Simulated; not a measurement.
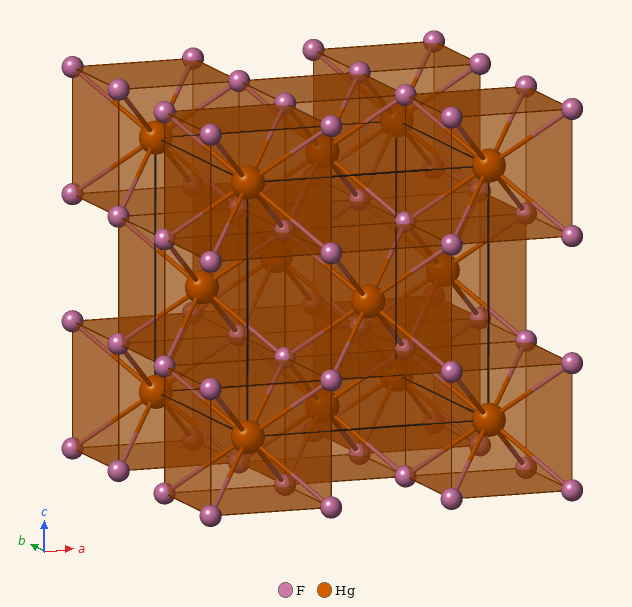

A polyhedral rendering, viewed slightly off an axis. One drawn cell (a repeat of the simulation cell) is framed, with atoms on its boundary repeated. A few atoms beyond the faces are included.

HgF2, a = 5.526 Å, b = 5.547 Å, c = 5.547 Å, α = 90.00°, β = 90.00°, γ = 90.00°. Strictly the space group is I4/mmm (No. 139, within 0.01 Å). It is a distorted form of a face-centred cubic structure, space group Fm-3m (No. 225) within 0.25 Å: fluorite (CaF₂ type). Source of the structure: a structure type filled with these elements by a generator (whether the compound takes this form wasn't checked). The cell was then strained or its atoms displaced on purpose. A calculation with the program used it as input.

This one geometry was computed with an electronic-structure code (DFT, plane waves, PAW) at three levels of theory: HSE06, PBE and r2SCAN. It was relaxed with r2SCAN and then strained.

### Which level gives the highest pressure at this volume, and what does that say about its equilibrium volume?

Highest: PBE (5.5 GPa), which points to the largest equilibrium volume. Lowest, with the smallest volume: r2SCAN (0.4 GPa). Levels within 0.5 GPa of each other can't be told apart.

### How does the band gap change with the level of theory?

PBE: a gap of 0.94 eV, direct; r2SCAN: a gap of 1.49 eV, direct; HSE06: a gap of 2.90 eV, direct.

### Collect the results in a table.

| level | cutoff (eV) | k-mesh of the run's cell | gap (eV) | pressure (GPa) |
| --- | --- | --- | --- | --- |
| HSE06 | 420 | 6×6×6 | 2.90 | 1.4 |
| PBE | 420 | 8×8×8 | 0.94 | 5.5 |
| r2SCAN | 500 | 8×8×8 | 1.49 | 0.4 |

Gaps are taken on the k-mesh, the band path or extra points of each run.

Wall times with 3 atoms in the input: PBE single point, 1.9 s; r2SCAN single point, 4.2 s; HSE06 single point, 62 s. They ran on 4 threads of Arm Neoverse N1. Launch command: `dft run input.yaml --threads 4 --pin off --max-ram 3686MiB --backend cpu --events-out ev --progress --plain --runs-dir out`. Each time covers all that its run computed. The hosts were shared, so the times are rough. The program was a development build.
